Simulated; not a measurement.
**Dielectric response of Ga2O3 (0001) films**

How well do thin corundum Ga2O3 (0001) films screen a perpendicular field?

Program: an electronic-structure code. Level of theory: plane-wave DFT, PBEsol, built-in PAW. Results are calculated unless marked as measured.

## Step 1: The structure

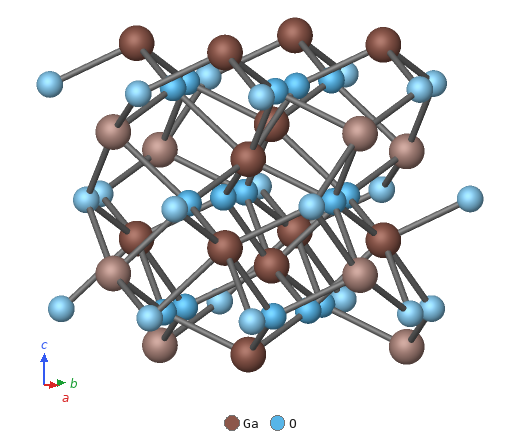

The starting structure, seen from the side, with the c axis up (gallium brown, oxygen blue). Some periodic images of atoms are drawn too.

The cell holds 15 atoms: 6 Ga and 9 O. Its edges and angles: a = 4.980 Å, b = 4.980 Å, c = 24.133 Å, α = 90.0°, β = 90.0°, γ = 120.0°. It derives from Ga2O3 (corundum Ga2O3). Vacuum lies along c.

## Step 2: Relaxation, 15 atoms, units 3

The structure is relaxed first, because levels and dipoles at a surface follow the positions of the outer atoms.

Contents of input.yaml:

```yaml
crystal:
  lattice:
    - [4.98, 0.0, 0.0]
    - [-2.49, 4.31280651, 0.0]
    - [0.0, 0.0, 24.1330333333]
  atoms:
    - { symbol: Ga, position: [0.66666667, 0.33333333, 0.3729328127] }
    - { symbol: O, position: [0.305, 0.0, 0.4072502282] }
    - { symbol: O, position: [0.0, 0.305, 0.4072502282] }
    - { symbol: O, position: [0.695, 0.695, 0.4072502282] }
    - { symbol: Ga, position: [0.33333333, 0.66666667, 0.4415676438] }
    - { symbol: Ga, position: [0.0, 0.0, 0.4656825845] }
    - { symbol: O, position: [0.02833333, 0.66666667, 0.5] }
    - { symbol: O, position: [0.33333333, 0.36166667, 0.5] }
    - { symbol: O, position: [0.63833333, 0.97166667, 0.5] }
    - { symbol: Ga, position: [0.66666667, 0.33333333, 0.5343174155] }
    - { symbol: Ga, position: [0.33333333, 0.66666667, 0.5584323562] }
    - { symbol: O, position: [0.97166667, 0.33333333, 0.5927497718] }
    - { symbol: O, position: [0.66666667, 0.63833333, 0.5927497718] }
    - { symbol: O, position: [0.36166667, 0.02833333, 0.5927497718] }
    - { symbol: Ga, position: [0.0, 0.0, 0.6270671873] }
kpoints:
  mp_grid: { grid: [6, 6, 1] }
hamiltonian:
  xc: pbesol
scf:
  occupations: { method: fixed }
  convergence: { dr2_threshold: 1.0e-09 }
efield:
  axis: 3
  dipole_correction: true
  ramp_position: 0.97
  ramp_width: 0.06
relax:
  f_tol: 0.003
  max_steps: 100
output:
  eigenvalues: true
  write_potential: true
  write_density: true
  volumetric_format: npy
```

On the command line:

```sh
$ dft run input.yaml --threads 4 --pin off --max-ram 8192MiB --backend cpu --events-out ev --progress --plain --runs-dir out
```

Numbers of over 12 decimals in the logs are rounded to 6 here.

Output:

```text
Engine: dft, aarch64-unknown-linux-gnu
Pseudopotentials: kind: paw
Pseudopotential: Ga, paw, valence charge 13, recommended cutoff 420 eV (normal), Ga.paw
Pseudopotential: O, paw, valence charge 6, recommended cutoff 420 eV (normal), O.paw
Functional definition: PBEsol
  exchange = pbesol_x
  correlation = pbesol_c
Crystal: 15 atoms, lattice volume = 518.324 Å³
Basis set: ecut = 420 eV, 10131 PW (Γ), exchange–correlation on 72×72×324 points (8 copies of the dense FFT grid, shifted against one another)
Bands: 81, of which v1, the nominal top of the filled ones, is band 66 counted from 1 (65 counted from 0)
Symmetry: 3 space group operations
k-points: 8 of 36 (time reversal used)
Non-local potential: Ga, projectors of the file, l = 0: 2, l = 1: 2, l = 2: 3, l = 3: 1
Non-local potential: O, projectors of the file, l = 0: 2, l = 1: 2, l = 2: 1
PAW form: soft (Blöchl's): semilocal exchange-correlation on the pseudo side does not see the compensation charge
PAW frozen core: Ga, regenerated for the run's functional, and the local potential with it (the file was generated under x = pbe(κ = 0.804, μ = 0.219515), c = pbe(β = 0.066725))
PAW frozen core: O, regenerated for the run's functional, and the local potential with it (the file was generated under x = pbe(κ = 0.804, μ = 0.219515), c = pbe(β = 0.066725))
PAW one-centre angular grid: Ga, 590 points (default); XC on 64 Gauss nodes
PAW one-centre angular grid: O, 110 points (default); XC on 64 Gauss nodes
Initial density: superposition of atomic densities (neutral atoms: chi_scale 0, normalization atom), corrected by the library's trained network
Initial wavefunctions: pseudopotential atomic-orbital guess
Functional: x = pbesol(κ = 0.804, μ = 0.123457), c = pbesol(β = 0.046)
SCF iter   1: F=—  HF=-27506.036130 eV  |F-HF|=—  |Δ(HF+E_count)|=         —  Δρ=9.44e-3  dr2=3.72e-1  ethr=1.77e-3  p=0.000 e·Å  D=2.41e-13 V/Å  ΔV_dip=-0.00 eV  dr2_dipole=5.03e-7  V_vac-E_F(+/−)=4.54/4.54 eV  ⟨swp⟩=4.9  Hψ=2248  notcnv=0  defer=103
efield: sawtooth ramp at fractional position 0.9700 (set: `efield.ramp_position`, or a place that a band, a saddle search or an elastic batch's reference lends), width 0.0600; the density the first Hamiltonian is built on has a dipole p = 0.000 e·Å; the dipole correction subtracts the counter field D = 2.41e-13 V/Å, which shifts the + side's vacuum level by -0.00 eV against the − side's; the planar-averaged density in the ramp window peaks in size at 5.4e-6 e/Å³
preconditioner: auto → Resta (q_TF=auto, 2.172 Å⁻¹)  ε∞=2.5  [insulator: Δε(μ)=0.000 eV  Ē_g=15.075 eV  n_scr=94 (ndim 8)  ℏωp=18.7 eV  f_vac=0.658  ε∞_Penn≈2.5  vacuum switching on, ρ_ref=1.6e-2 e/Å³]
SCF iter   2: F=—  HF=-27505.954277 eV  |F-HF|=—  |Δ(HF+E_count)|=   8.19e-2  Δρ=3.50e-3  dr2=1.15e-1  ethr=2.82e-4  p=-0.000 e·Å  D=-1.20e-4 V/Å  ΔV_dip=0.00 eV  dr2_dipole=1.10e-6  V_vac-E_F(+/−)=4.70/4.70 eV  ⟨swp⟩=2.0  Hψ=1266  notcnv=0  defer=104  κ⁻¹=1.0e0(r=1)
density mixer auto → broyden: gapped, with many states about μ (density of states about μ 0.87 of a free-electron gas's, 94 screened modes)
SCF iter   3: F=—  HF=-27505.936497 eV  |F-HF|=—  |Δ(HF+E_count)|=   1.78e-2  Δρ=1.36e-3  dr2=1.15e-2  ethr=8.71e-5  p=0.000 e·Å  D=6.44e-6 V/Å  ΔV_dip=-0.00 eV  dr2_dipole=1.37e-9  V_vac-E_F(+/−)=4.40/4.40 eV  ⟨swp⟩=2.0  Hψ=790  notcnv=0  defer=104  κ⁻¹=6.5e-2(r=2)
SCF iter   4: F=—  HF=-27505.935429 eV  |F-HF|=—  |Δ(HF+E_count)|=   1.07e-3  Δρ=4.35e-4  dr2=7.73e-4  ethr=8.69e-6  p=0.000 e·Å  D=2.79e-5 V/Å  ΔV_dip=-0.00 eV  dr2_dipole=5.92e-7  V_vac-E_F(+/−)=4.40/4.40 eV  ⟨swp⟩=2.0  Hψ=947  notcnv=0  defer=104  κ⁻¹=1.1e-3(r=3)
SCF iter   5: F=—  HF=-27505.935846 eV  |F-HF|=—  |Δ(HF+E_count)|=   4.17e-4  Δρ=1.40e-4  dr2=2.41e-4  ethr=5.86e-7  p=-0.001 e·Å  D=-1.84e-4 V/Å  ΔV_dip=0.00 eV  dr2_dipole=3.82e-5  V_vac-E_F(+/−)=4.36/4.36 eV  ⟨swp⟩=2.1  Hψ=978  notcnv=0  defer=104  κ⁻¹=5.2e-4(r=4)
SCF iter   6: F=—  HF=-27505.935905 eV  |F-HF|=—  |Δ(HF+E_count)|=   5.97e-5  Δρ=1.98e-4  dr2=8.49e-4  ethr=1.82e-7  p=0.001 e·Å  D=4.29e-4 V/Å  ΔV_dip=-0.01 eV  dr2_dipole=2.05e-4  V_vac-E_F(+/−)=4.35/4.36 eV  ⟨swp⟩=2.0  Hψ=736  notcnv=0  defer=104  κ⁻¹=2.3e-4(r=5)
SCF iter   7: F=—  HF=-27505.935875 eV  |F-HF|=—  |Δ(HF+E_count)|=   3.02e-5  Δρ=4.50e-5  dr2=1.18e-5  ethr=1.82e-7  p=-0.000 e·Å  D=-1.26e-5 V/Å  ΔV_dip=0.00 eV  dr2_dipole=6.54e-8  V_vac-E_F(+/−)=4.35/4.35 eV  ⟨swp⟩=2.0  Hψ=632  notcnv=0  defer=104  κ⁻¹=1.2e-5(r=6)
SCF iter   8: F=—  HF=-27505.935881 eV  |F-HF|=—  |Δ(HF+E_count)|=   6.41e-6  Δρ=2.03e-5  dr2=1.65e-6  ethr=8.91e-9  p=-0.000 e·Å  D=-3.61e-7 V/Å  ΔV_dip=0.00 eV  dr2_dipole=4.32e-8  V_vac-E_F(+/−)=4.34/4.34 eV  ⟨swp⟩=2.0  Hψ=889  notcnv=0  defer=102  κ⁻¹=2.2e-6(r=7)
SCF iter   9: F=—  HF=-27505.935944 eV  |F-HF|=—  |Δ(HF+E_count)|=   6.21e-5  Δρ=8.71e-6  dr2=4.63e-7  ethr=1.25e-9  p=-0.000 e·Å  D=-5.64e-6 V/Å  ΔV_dip=0.00 eV  dr2_dipole=1.79e-8  V_vac-E_F(+/−)=4.34/4.34 eV  ⟨swp⟩=2.1  Hψ=1106  notcnv=0  defer=92  κ⁻¹=5.6e-7(r=8)
SCF iter  10: F=—  HF=-27505.935944 eV  |F-HF|=—  |Δ(HF+E_count)|=   2.37e-7  Δρ=3.25e-6  dr2=4.56e-8  ethr=3.50e-10  p=0.000 e·Å  D=3.89e-6 V/Å  ΔV_dip=-0.00 eV  dr2_dipole=1.50e-13  V_vac-E_F(+/−)=4.34/4.34 eV  ⟨swp⟩=2.0  Hψ=752  notcnv=0  defer=96  κ⁻¹=6.4e-7(r=8)
SCF iter  11: F=—  HF=-27505.935944 eV  |F-HF|=—  |Δ(HF+E_count)|=   8.57e-8  Δρ=1.15e-6  dr2=9.21e-9  ethr=3.46e-11  p=-0.000 e·Å  D=-5.60e-7 V/Å  ΔV_dip=0.00 eV  dr2_dipole=9.82e-11  V_vac-E_F(+/−)=4.34/4.34 eV  ⟨swp⟩=2.1  Hψ=1046  notcnv=0  defer=97  κ⁻¹=1.4e-6(r=8)
iter 12 did not close the SCF: its close was put off until two iterations running show no level that it waits for move by more than its bar (scf_convergence_deferred on its scf_iter line)
SCF iter  12: F=-27505.935944 eV  HF=-27505.935944 eV  |F-HF|=1.60e-9  |Δ(HF+E_count)|=   2.83e-8  Δρ=4.41e-7  dr2=7.78e-10  ethr=1.00e-12  p=0.000 e·Å  D=3.01e-7 V/Å  ΔV_dip=-0.00 eV  dr2_dipole=3.54e-11  V_vac-E_F(+/−)=4.34/4.34 eV  ⟨swp⟩=18.2  Hψ=5597  notcnv=0  κ⁻¹=1.1e-6(r=8)
iter 13 did not close the SCF: its close was put off until two iterations running show no level that it waits for move by more than its bar (scf_convergence_deferred on its scf_iter line)
SCF iter  13: F=-27505.935944 eV  HF=-27505.935944 eV  |F-HF|=3.53e-10  |Δ(HF+E_count)|=   1.71e-9  Δρ=1.95e-7  dr2=1.15e-10  ethr=1.00e-12  p=-0.000 e·Å  D=-2.13e-8 V/Å  ΔV_dip=0.00 eV  dr2_dipole=1.41e-13  V_vac-E_F(+/−)=4.34/4.34 eV  ⟨swp⟩=7.0  Hψ=4100  notcnv=0  κ⁻¹=7.4e-8(r=8)
[...]
efield: sawtooth ramp at fractional position 0.9700 (set: `efield.ramp_position`, or a place that a band, a saddle search or an elastic batch's reference lends), width 0.0600; the density the first Hamiltonian is built on has a dipole p = -0.000 e·Å; the dipole correction subtracts the counter field D = -2.29e-6 V/Å, which shifts the + side's vacuum level by +0.00 eV against the − side's; the planar-averaged density in the ramp window peaks in size at 1.2e-5 e/Å³
preconditioner: auto → Resta (q_TF=auto, 2.172 Å⁻¹)  ε∞=2.3  [insulator: Δε(μ)=3.169 eV  Ē_g=16.740 eV  n_scr=94 (ndim 8)  ℏωp=18.7 eV  f_vac=0.692  ε∞_Penn≈2.3  vacuum switching on, ρ_ref=2.0e-2 e/Å³]
SCF iter   2: F=—  HF=-27509.796372 eV  |F-HF|=—  |Δ(HF+E_count)|=   6.56e-5  Δρ=2.41e-5  dr2=1.24e-6  ethr=8.51e-9  p=0.000 e·Å  D=5.16e-6 V/Å  ΔV_dip=-0.00 eV  dr2_dipole=9.16e-13  V_vac-E_F(+/−)=7.17/7.17 eV  ⟨swp⟩=2.0  Hψ=960  notcnv=0  defer=53  κ⁻¹=1.0e0(r=1)
density mixer auto → broyden: gapped, where msr1 would fit the directions that read negative (density of states about μ 0.01 of a free-electron gas's, 94 screened modes)
SCF iter   3: F=—  HF=-27509.796372 eV  |F-HF|=—  |Δ(HF+E_count)|=   1.52e-7  Δρ=9.05e-6  dr2=1.86e-7  ethr=9.38e-10  p=0.000 e·Å  D=5.11e-6 V/Å  ΔV_dip=-0.00 eV  dr2_dipole=2.22e-11  V_vac-E_F(+/−)=7.17/7.17 eV  ⟨swp⟩=2.0  Hψ=1041  notcnv=0  defer=53  κ⁻¹=7.3e-2(r=2)
SCF iter   4: F=—  HF=-27509.796372 eV  |F-HF|=—  |Δ(HF+E_count)|=   5.72e-9  Δρ=2.80e-6  dr2=2.78e-8  ethr=1.41e-10  p=0.000 e·Å  D=6.20e-6 V/Å  ΔV_dip=-0.00 eV  dr2_dipole=3.42e-12  V_vac-E_F(+/−)=7.17/7.17 eV  ⟨swp⟩=2.0  Hψ=1106  notcnv=0  defer=53  κ⁻¹=8.5e-3(r=3)
SCF iter   5: F=—  HF=-27509.796372 eV  |F-HF|=—  |Δ(HF+E_count)|=   4.82e-9  Δρ=6.22e-7  dr2=1.20e-9  ethr=2.11e-11  p=0.000 e·Å  D=5.93e-6 V/Å  ΔV_dip=-0.00 eV  dr2_dipole=1.10e-13  V_vac-E_F(+/−)=7.17/7.17 eV  ⟨swp⟩=2.0  Hψ=1037  notcnv=0  defer=53  κ⁻¹=4.0e-4(r=4)
iter 6 did not close the SCF: its close was put off until two iterations running show no level that it waits for move by more than its bar (scf_convergence_deferred on its scf_iter line)
SCF iter   6: F=-27509.796372 eV  HF=-27509.796372 eV  |F-HF|=8.95e-10  |Δ(HF+E_count)|=  1.75e-10  Δρ=2.81e-7  dr2=2.25e-10  ethr=1.00e-12  p=0.000 e·Å  D=5.97e-6 V/Å  ΔV_dip=-0.00 eV  dr2_dipole=9.44e-14  V_vac-E_F(+/−)=7.17/7.17 eV  ⟨swp⟩=13.0  Hψ=4887  notcnv=0  κ⁻¹=6.2e-5(r=5)
iter 7 did not close the SCF: its close was put off until two iterations running show no level that it waits for move by more than its bar (scf_convergence_deferred on its scf_iter line)
SCF iter   7: F=-27509.796372 eV  HF=-27509.796372 eV  |F-HF|=1.13e-10  |Δ(HF+E_count)|=  9.42e-10  Δρ=8.83e-8  dr2=2.52e-11  ethr=1.00e-12  p=0.000 e·Å  D=5.92e-6 V/Å  ΔV_dip=-0.00 eV  dr2_dipole=3.94e-14  V_vac-E_F(+/−)=7.17/7.17 eV  ⟨swp⟩=8.0  Hψ=4101  notcnv=0  κ⁻¹=1.1e-5(r=6)
SCF iter   8: F=-27509.796372 eV  HF=-27509.796372 eV  |F-HF|=1.09e-11  |Δ(HF+E_count)|=  2.44e-10  Δρ=3.19e-8  dr2=3.77e-12  ethr=1.00e-12  p=0.000 e·Å  D=5.95e-6 V/Å  ΔV_dip=-0.00 eV  dr2_dipole=2.09e-15  V_vac-E_F(+/−)=7.17/7.17 eV  ⟨swp⟩=7.0  Hψ=3707  notcnv=0
SCF 8 converged in 8 iterations: F = -27509.796372 eV  dr2 = 3.77e-12
relax step   8: F+E_penalty+E_count = -27509.79637214 eV  Δ(F+E_penalty+E_count) = -1.077e-5 eV  max|allowed force component| = 1.368e-3 eV/Å  Δτ_max = 0.0006 Å  (8 SCF iters, accepted)
WARN: The output density's exchange-correlation potential varies sharply where the density is thin. Do not read a vacuum level from v_tot or v_xc, or from such a field of the output density. On a cell that repeats whose density bears no net charge and no dipole along the vacuum's axis use v_es (v_loc + v_h of the components); under efield.dipole_correction with no amplitude use v_es + v_field, which holds any externa [...]
SCF converged after 8 iterations
Stability not checked: this state was not tested for a lower state beside it, because the mixer in use, unlike msr1, does not test its closes by its own steps (another_mixer; see scf.mixing.algorithm and scf.lower_state_search)
Free energy (F): -27509.796372 eV
Harris-Foulkes:  -27509.796372 eV  (|F-HF|=1.09e-11)
Internal energy: -27509.796372 eV  (E = F + TS)
E sigma→0 (E₀):  -27509.796372 eV
Fermi energy:    -2.682535 eV
Dipole field:    D = 0.000006 V/Å  (p = 0.000017 e·Å, saw-weighted, corrected)
Work function:   Φ+ = 7.1706 eV   Φ− = 7.1707 eV
Levels:          The Fermi level and band energies are counted from a zero that moves with the ramp; work functions are not
--- Per-component energies (eV) ---
  E_band       = -1538.415466
  E_kinetic    = 2279.832262
  E_local      = -177818.175583  (includes V_loc(G=0)·N_el)
  E_nonlocal   = 3038.093683
  E_hartree    = 87509.938694
  E_xc         = -1060.721227
  E_vxc        = -1184.251450  (∫ρ·V_xc dr)
  E_paw        = -13118.983237  (= ΣΔE_a)
  E_vpaw       = -2873.813531  (= ΣTr[D̂ρ^β])
  E_aug_tail   = 0.021441  (compensation charges beyond the density's cutoff)
  E_efield     = 0.000000  (sawtooth field / dipole correction)
  E_vefield    = -0.000000  (∫n·V_field dr)
  E_ewald      = 71654.702137
  E_core_change = 5.495458  (= ΣΔE_core)
  E_smearing   = -0.000000  (= −TS)
  E_closure    = 0.000000  (closes the sum)
  Σ components = -27509.796372   (vs F -27509.796372, Δ=0.00e0)
--- Forces (eV/Å), atoms counted from 1 ---
  atom   1  Ga    -0.00000000     0.00000000     0.00042201
  atom   2  O      0.00056066    -0.00014053     0.00028697
  atom   3  O     -0.00015863     0.00055582     0.00028697
  atom   4  O     -0.00040204    -0.00041528     0.00028697
  atom   5  Ga    -0.00000000    -0.00000000    -0.00136781
  atom   6  Ga    -0.00000000     0.00000000     0.00039873
  atom   7  O      0.00098443    -0.00000648     0.00007543
  atom   8  O     -0.00048660     0.00085578     0.00007543
  atom   9  O     -0.00049782    -0.00084930     0.00007543
  atom  10  Ga    -0.00000000    -0.00000000    -0.00055878
  atom  11  Ga    -0.00000000     0.00000000     0.00120013
  atom  12  O      0.00056700     0.00013213    -0.00022922
  atom  13  O     -0.00039793     0.00042497    -0.00022922
  atom  14  O     -0.00016907    -0.00055710    -0.00022922
  atom  15  Ga    -0.00000000     0.00000000    -0.00049391
  max |Σ_I F_I| component: 8.75e-8 eV/Å
--- Band table (eV; the first three rows and the last of 8) ---
  k-point 0: bands = [... 62 lower, -2.7988, -2.7988, -2.7223, -2.7223, 0.4859, 1.8965, 3.4439, 3.9538, ... 11 higher]
  k-point 1: bands = [... 62 lower, -2.9299, -2.8707, -2.7924, -2.7583, 1.1019, 2.2298, 3.6210, 4.0200, ... 11 higher]
  k-point 2: bands = [... 62 lower, -3.0974, -2.9701, -2.8888, -2.8523, 2.2500, 2.7909, 3.8089, 3.8943, ... 11 higher]
  k-point 7: bands = [... 62 lower, -3.1022, -2.8546, -2.8414, -2.8414, 3.0243, 3.0244, 3.8061, 3.8061, ... 11 higher]
--- Relaxed structure (8 steps of the walk, 8 accepted, 0 SCFs on fresh bases) ---
  F+E_penalty+E_count = -27509.79637214 eV   max|allowed force component| = 1.368e-3 eV/Å
  atoms:
    - { symbol: Ga, position: [0.666667, 0.333333, 0.407674] }
    - { symbol: O, position: [0.303544, -0.017013, 0.406333] }
    - { symbol: O, position: [0.017013, 0.320557, 0.406333] }
    - { symbol: O, position: [0.679443, 0.696456, 0.406333] }
    - { symbol: Ga, position: [0.333333, 0.666667, 0.443758] }
    - { symbol: Ga, position: [-3.598820259863699e-18, -1.7932581668970517e-19, 0.456194] }
    - { symbol: O, position: [0.015913, 0.666666, 0.500000] }
    - { symbol: O, position: [0.333334, 0.349246, 0.500000] }
    - { symbol: O, position: [0.650754, 0.984087, 0.500000] }
    - { symbol: Ga, position: [0.666667, 0.333333, 0.543806] }
    - { symbol: Ga, position: [0.333333, 0.666667, 0.556242] }
    - { symbol: O, position: [0.987224, 0.350347, 0.593667] }
    - { symbol: O, position: [0.649653, 0.636877, 0.593667] }
    - { symbol: O, position: [0.363123, 0.012776, 0.593667] }
    - { symbol: Ga, position: [-1.2656353413619254e-17, -1.7932581668970548e-19, 0.592326] }
```

Wall time 1.8 min (4 threads of Arm Neoverse V1, shared host); peak memory 1.2 GiB; 6.8 min of CPU time.

Relaxation path:

| step | energy less that of the first step (eV) | largest force component (eV/Å) |
| --- | --- | --- |
| 1 | 0.0000 | 4.9519 |
| 2 | -1.8421 | 3.5573 |
| 3 | -3.0868 | 1.6293 |
| 4 | -3.6457 | 0.7615 |
| 5 | -3.8532 | 0.1255 |
| 6 | -3.8595 | 0.1184 |
| 7 | -3.8604 | 0.0099 |
| 8 | -3.8604 | 0.0014 |

The run keeps the 3 symmetry operations that it works with, so distortions that break them were not tested.

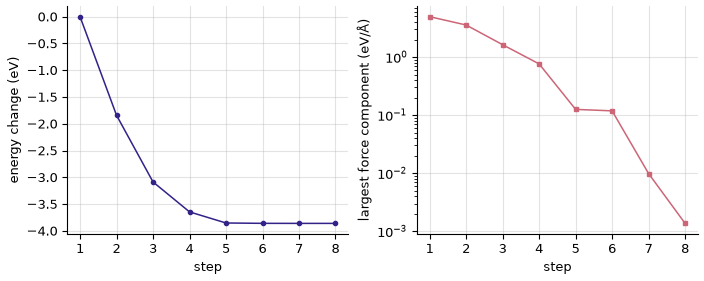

Energy and largest force along the relaxation.

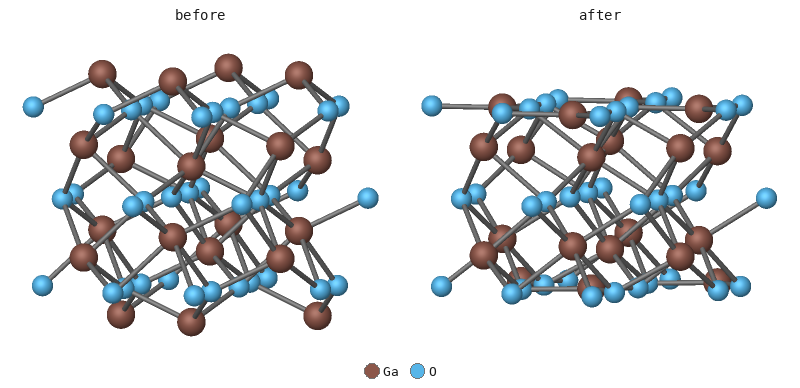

The structure before and after the relaxation, drawn at the same scale.

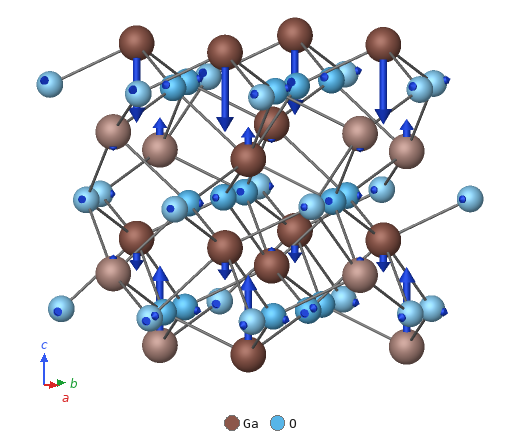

Displacements in the relaxation, exaggerated; the longest in the cell stands for 0.84 Å. Some periodic images of atoms are drawn too.

The atoms that moved most (Å):

```csv
atom,dx,dy,dz,length
Ga1,0.000,0.000,0.838,0.838
Ga15,0.000,0.000,-0.838,0.838
Ga10,0.000,0.000,0.229,0.229
Ga6,0.000,0.000,-0.229,0.229
O3,0.046,0.067,-0.022,0.084
O2,0.035,-0.073,-0.022,0.084
O4,-0.081,0.006,-0.022,0.084
O13,-0.081,-0.006,0.022,0.084
```

This step gave:

| Property | Result |
| --- | --- |
| gap on the k-mesh | 3.168 eV |
| dipole along the normal | 1.72e-5 e·Å |
| ionisation energy, upper face | 7.171 eV |
| electron affinity, upper face | 4.002 eV |

Running mean over 2.238 Å of the planar mean; the ramp of the sawtooth is left out. Electron's electrostatic potential energy less the highest filled level against z:

| z (Å) | electron's electrostatic potential energy less the highest filled level (eV) |
| --- | --- |
| 3 | 7.17 |
| 4 | 7.17 |
| 5 | 7.17 |
| 6 | 7.17 |
| 7 | 7.16 |
| 8 | 6.70 |
| 9 | 1.25 |
| 10 | -4.03 |
| 11 | -4.65 |
| 12 | -3.09 |
| 13 | -4.38 |
| 14 | -4.48 |
| 15 | 0.343 |
| 16 | 6.40 |
| 17 | 7.15 |
| 18 | 7.17 |
| 19 | 7.17 |
| 20 | 7.17 |
| 21 | 7.17 |

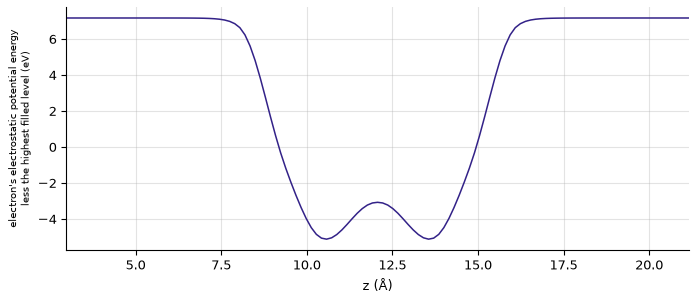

Electron's electrostatic potential energy less the highest filled level against z.

The relaxation took 8 steps and lowered the energy by 3.9 eV; the largest force on the free atoms ends at 0.0014 eV/Å.

The gap is 3.17 eV, with the valence edge 7.17 eV and the conduction edge 4.00 eV under the upper vacuum level.

(Continued in part 2 of 5.)

[Logs are printed without paths, hosts, clocks, repeated set-up lines and the standing remarks that a program may print on its own settings, such as how far it seeks lower states.]

[Hosts, paths, dates, database ids (printed as entryN), source tags and the programs' standing remarks are cut or masked in the printed files.]

[Maps of the electrostatic potential energy from the program leave out the sawtooth potential of an applied field or a dipole correction, so their vacuum need not be flat; planar profiles and work functions include it.]
